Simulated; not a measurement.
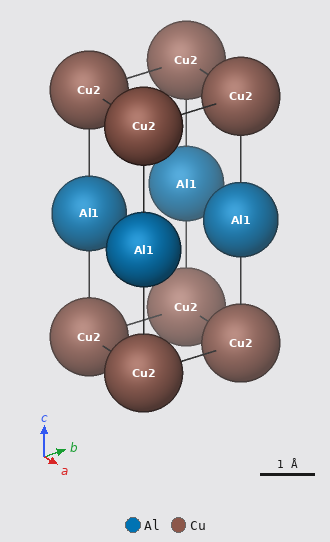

The structure (spheres-only view of the cell of the calculation, seen slightly off an axis; atoms are numbered from 1 in the order of the input).

**What a change does: single-point calculation on AlCu**

System: AlCu (P6/mmm, 2 atoms in the cell).
Method of run A: DFT PBE, scalar-relativistic, plane waves, PAW, no spin polarisation.

The structure was made by a generator, so it may or may not be a known phase. Text and figures count atoms from 1; the logs count them from 0 in places.

The input, run A:
```yaml
crystal:
  lattice:
    - [2.8889353, 0.0, 0.0]
    - [-1.44446765, 2.50189136, 0.0]
    - [0.0, 0.0, 4.79463128]
  atoms:
    - { symbol: Al, position: [0.0, 0.0, 0.5] }
    - { symbol: Cu, position: [0.0, 0.0, 0.0] }
basis:
  ecutwfc: 420
kpoints:
  mp_grid: { grid: [6, 6, 4] }
hamiltonian:
  xc: pbe
scf:
  occupations: { method: gaussian, width: 0.1 }
  lower_state_search: "off"
output:
  forces: true
  stress: true
  eigenvalues: true
```

Launched with:
```bash
dft run input.yaml --threads 1 --pin off --max-ram 2560MiB --backend cpu --events-out ev --progress --plain --runs-dir out
```

Hardware: 1 thread of Intel Xeon (Granite Rapids), 128 GiB of memory available, shared host.

Output, shortened to warnings, some set-up lines, iterations and results (run A):
```
Basis set: ecut = 420 eV, 701 PW (Γ), exchange–correlation on 40×40×72 points (8 copies of the dense FFT grid, shifted against one another)
Symmetry: 24 space group operations
k-points: 21 of 144
Initial density: superposition of atomic densities (neutral atoms: chi_scale 0, normalization atom), corrected by the library's trained network
[...]
SCF iter   1: F=—  HF=-7161.692984 eV  |F-HF|=—  |Δ(HF+E_count)|=         —  Δρ=4.61e-3  dr2=5.60e-3  ethr=1.77e-3  ⟨swp⟩=4.8  Hψ=1469  notcnv=0
SCF iter   2: F=—  HF=-7161.692138 eV  |F-HF|=—  |Δ(HF+E_count)|=   8.46e-4  Δρ=1.53e-3  dr2=1.04e-3  ethr=2.55e-5  ⟨swp⟩=2.1  Hψ=606  notcnv=0
SCF iter   3: F=—  HF=-7161.691902 eV  |F-HF|=—  |Δ(HF+E_count)|=   2.36e-4  Δρ=4.62e-4  dr2=9.83e-5  ethr=4.71e-6  ⟨swp⟩=1.4  Hψ=333  notcnv=0
SCF iter   4: F=—  HF=-7161.691907 eV  |F-HF|=—  |Δ(HF+E_count)|=   4.04e-6  Δρ=3.48e-4  dr2=4.36e-5  ethr=4.47e-7  ⟨swp⟩=2.2  Hψ=464  notcnv=0
SCF iter   5: F=—  HF=-7161.691897 eV  |F-HF|=—  |Δ(HF+E_count)|=   9.26e-6  Δρ=6.54e-5  dr2=7.42e-7  ethr=1.98e-7  ⟨swp⟩=2.0  Hψ=438  notcnv=0
SCF iter   6: F=-7161.691898 eV  HF=-7161.691898 eV  |F-HF|=1.83e-9  |Δ(HF+E_count)|=   4.60e-7  Δρ=4.06e-6  dr2=4.17e-9  ethr=4.55e-10  ⟨swp⟩=5.1  Hψ=1451  notcnv=0
SCF 1 converged in 6 iterations: F = -7161.691898 eV  dr2 = 4.17e-9
SCF converged after 6 iterations
Free energy (F): -7161.691898 eV
Harris-Foulkes:  -7161.691898 eV  (|F-HF|=1.83e-9)
Internal energy: -7161.682614 eV  (E = F + TS)
E sigma→0 (E₀):  -7161.687256 eV
Entropy (-TS):   -0.009284 eV (-4.642 meV/atom)
Fermi energy:    8.720117 eV
--- Per-component energies (eV) ---
  E_band       = -495.732936
  E_kinetic    = 319.689543
  E_local      = -6010.785185  (includes V_loc(G=0)·N_el)
  E_nonlocal   = 404.057277
  E_hartree    = 2697.087673
  E_xc         = -126.828176
  E_vxc        = -141.135693  (∫ρ·V_xc dr)
  E_paw        = -2133.517372  (= ΣΔE_a)
  E_vpaw       = -461.737240  (= ΣTr[D̂ρ^β])
  E_aug_tail   = 0.000285  (compensation charges beyond the density's cutoff)
  E_ewald      = -2311.386660
  E_smearing   = -0.009284  (= −TS)
  E_closure    = 0.000000  (closes the sum)
  Σ components = -7161.691898   (vs F -7161.691898, Δ=0.00e0)
--- Forces (eV/Å), atoms counted from 1 ---
  atom   1  Al     0.00000000     0.00000000     0.00000000
  atom   2  Cu    -0.00000000    -0.00000000     0.00000000
  max |Σ_I F_I| component: 6.52e-32 eV/Å
--- Stress (GPa, compression-positive) ---
       -6.905187      -0.000000       0.000000
        0.000000      -6.905187       0.000000
        0.000000       0.000000       3.244780
  P = ⅓ Tr σ = -3.5219 GPa (-35.219 kbar)
```

For run B the input was changed thus:
```diff
-    - [2.8889353, 0.0, 0.0]
-    - [-1.44446765, 2.50189136, 0.0]
-    - [0.0, 0.0, 4.79463128]
+    - [2.6566157831, 0.0, 0.0]
+    - [-1.3283078915, 2.3006967563, 0.0]
+    - [0.0, 0.0, 5.127997776]
-  mp_grid: { grid: [6, 6, 4] }
+  mp_grid: { grid: [24, 24, 12] }
```

What does this change do to the results?

With the same functional and potentials, run B lies 200.1 meV per atom lower (other lines of the input change too). The pressure goes from −3.52 to 0.00 GPa. The volume per atom goes from 17.33 to 15.67 Å³. The number of SCF iterations is the same. The irreducible k-points go from 21 to 427. The plane waves at Γ go from 701 to 623.

Output, shortened to warnings, some set-up lines, iterations and results (run B):
```
Basis set: ecut = 420 eV, 623 PW (Γ), exchange–correlation on 36×36×72 points (8 copies of the dense FFT grid, shifted against one another)
Symmetry: 24 space group operations
k-points: 427 of 6912
Initial density: superposition of atomic densities (neutral atoms: chi_scale 0, normalization atom), corrected by the library's trained network
[...]
SCF iter   1: F=—  HF=-7162.095348 eV  |F-HF|=—  |Δ(HF+E_count)|=         —  Δρ=6.29e-3  dr2=1.90e-2  ethr=1.77e-3  ⟨swp⟩=4.7  Hψ=29573  notcnv=0
SCF iter   2: F=—  HF=-7162.094208 eV  |F-HF|=—  |Δ(HF+E_count)|=   1.14e-3  Δρ=4.45e-3  dr2=1.16e-2  ethr=8.63e-5  ⟨swp⟩=1.0  Hψ=9821  notcnv=0
SCF iter   3: F=—  HF=-7162.092436 eV  |F-HF|=—  |Δ(HF+E_count)|=   1.77e-3  Δρ=2.72e-3  dr2=1.86e-3  ethr=5.26e-5  ⟨swp⟩=1.0  Hψ=6401  notcnv=0
SCF iter   4: F=—  HF=-7162.092157 eV  |F-HF|=—  |Δ(HF+E_count)|=   2.79e-4  Δρ=3.79e-4  dr2=1.63e-5  ethr=8.47e-6  ⟨swp⟩=2.2  Hψ=8361  notcnv=0
SCF iter   5: F=—  HF=-7162.092136 eV  |F-HF|=—  |Δ(HF+E_count)|=   2.17e-5  Δρ=4.99e-5  dr2=2.73e-7  ethr=7.39e-8  ⟨swp⟩=2.0  Hψ=10723  notcnv=0
SCF iter   6: F=-7162.092136 eV  HF=-7162.092136 eV  |F-HF|=3.12e-8  |Δ(HF+E_count)|=   3.40e-7  Δρ=1.32e-5  dr2=1.22e-8  ethr=4.55e-10  ⟨swp⟩=5.2  Hψ=28481  notcnv=0
SCF 1 converged in 6 iterations: F = -7162.092136 eV  dr2 = 1.22e-8
SCF converged after 6 iterations
Free energy (F): -7162.092136 eV
Harris-Foulkes:  -7162.092136 eV  (|F-HF|=3.12e-8)
Internal energy: -7162.088304 eV  (E = F + TS)
E sigma→0 (E₀):  -7162.090220 eV
Entropy (-TS):   -0.003832 eV (-1.916 meV/atom)
Fermi energy:    10.063007 eV
--- Per-component energies (eV) ---
  E_band       = -467.322257
  E_kinetic    = 321.817254
  E_local      = -6179.538543  (includes V_loc(G=0)·N_el)
  E_nonlocal   = 402.878922
  E_hartree    = 2795.148082
  E_xc         = -128.026731
  E_vxc        = -142.759119  (∫ρ·V_xc dr)
  E_paw        = -2132.684817  (= ΣΔE_a)
  E_vpaw       = -460.013872  (= ΣTr[D̂ρ^β])
  E_aug_tail   = 0.000276  (compensation charges beyond the density's cutoff)
  E_ewald      = -2241.682747
  E_smearing   = -0.003832  (= −TS)
  E_closure    = 0.000000  (closes the sum)
  Σ components = -7162.092136   (vs F -7162.092136, Δ=0.00e0)
--- Forces (eV/Å), atoms counted from 1 ---
  atom   1  Al     0.00000000    -0.00000000     0.00000000
  atom   2  Cu    -0.00000000     0.00000000     0.00000000
  max |Σ_I F_I| component: 9.76e-32 eV/Å
--- Stress (GPa, compression-positive) ---
        0.008240       0.000000      -0.000000
        0.000000       0.008240       0.000000
       -0.000000       0.000000      -0.019313
  P = ⅓ Tr σ = -0.0009 GPa (-0.009 kbar)
```

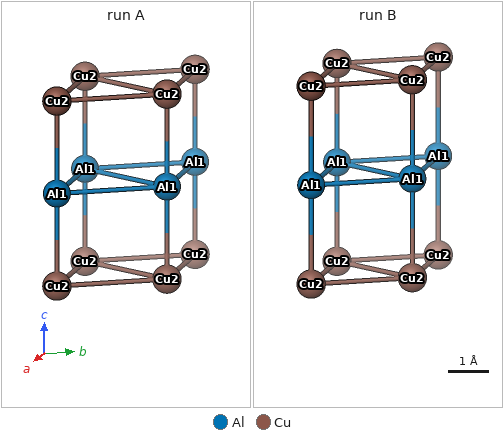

The two input geometries at one scale (ball-and-stick view of the cell of the calculation, seen slightly off an axis). No atom moves by more than 0.005 Å relative to the cell. Cell: a = b 2.889 → 2.657 Å (−8.0 %), c 4.795 → 5.128 Å (+7.0 %). Volume −9.6 %. Among the contacts that change: Cu2–Cu2 2.889 → 2.657 Å, Al1–Al1 2.889 → 2.657 Å, Al1–Cu2 2.397 → 2.564 Å.

The two runs side by side:

```csv
quantity,run A,run B
outcome,converged,converged
free energy per atom (eV),−3580.8459,−3581.0461
"energy per atom, smearing taken to zero (eV)",−3580.8436,−3581.0451
gap on the mesh (eV),0.00,0.00
pressure (GPa),−3.52,0.00
volume per atom (Å³),17.33,15.67
largest force (eV/Å),0.000,0.000
SCF iterations,6,6
irreducible k-points,21,427
plane waves at Γ,701,623
wall time (shared host),0.53 s,4.8 s
```
